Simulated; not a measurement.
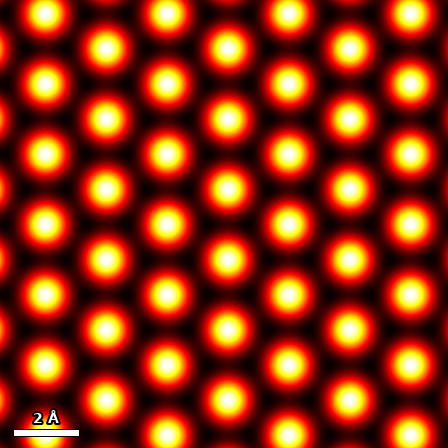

Z-contrast image of Ti (Pm-3m, No. 221). Simulated incoherent Z contrast: every atom adds Z^1.6 spread by a probe of 1.20 Å full width; channelling and multiple scattering are left out. The probe carries 25 % of its weight in a tail 2.5 times as wide. Structure: the input geometry of a calculation; the starting structure was generated, so it need not be a known form of this composition.

```cif
data_structure
_symmetry_space_group_name_H-M 'Pm-3m'
_symmetry_Int_Tables_number 221
_cell_length_a 2.6899
_cell_length_b 2.6899
_cell_length_c 2.6899
_cell_angle_alpha 90.000
_cell_angle_beta 90.000
_cell_angle_gamma 90.000
_cell_volume 19.46
loop_
_atom_site_label
_atom_site_type_symbol
_atom_site_symmetry_multiplicity
_atom_site_Wyckoff_symbol
_atom_site_fract_x
_atom_site_fract_y
_atom_site_fract_z
_atom_site_occupancy
Ti1 Ti 1 a 0.00000 0.00000 0.00000 1
```

Question: Along which zone axis is the crystal seen: [211], [221], [111] or [001]? (Directions equivalent by symmetry count as one.)

Answer: [111]. The projected cells are 1.55 × 1.90 Å, 90° for [211]; 1.27 × 2.00 Å, 108° for [221]; 2.20 × 2.20 Å, 120° for [111]; 2.69 × 2.69 Å, 90° for [001], and the image repeats as the [111] one does.

Timing: a run of the calculation behind this took 14 s (wall time) on 2 threads of Intel Xeon Platinum 8259CL (Skylake/Cascade Lake), with a peak memory of 0.46 GiB. Command: `dft run input.yaml --threads 2 --pin off --max-ram 6144MiB --backend cpu --events-out ev --progress --plain --runs-dir out`. The host was shared, and the program was a development build.
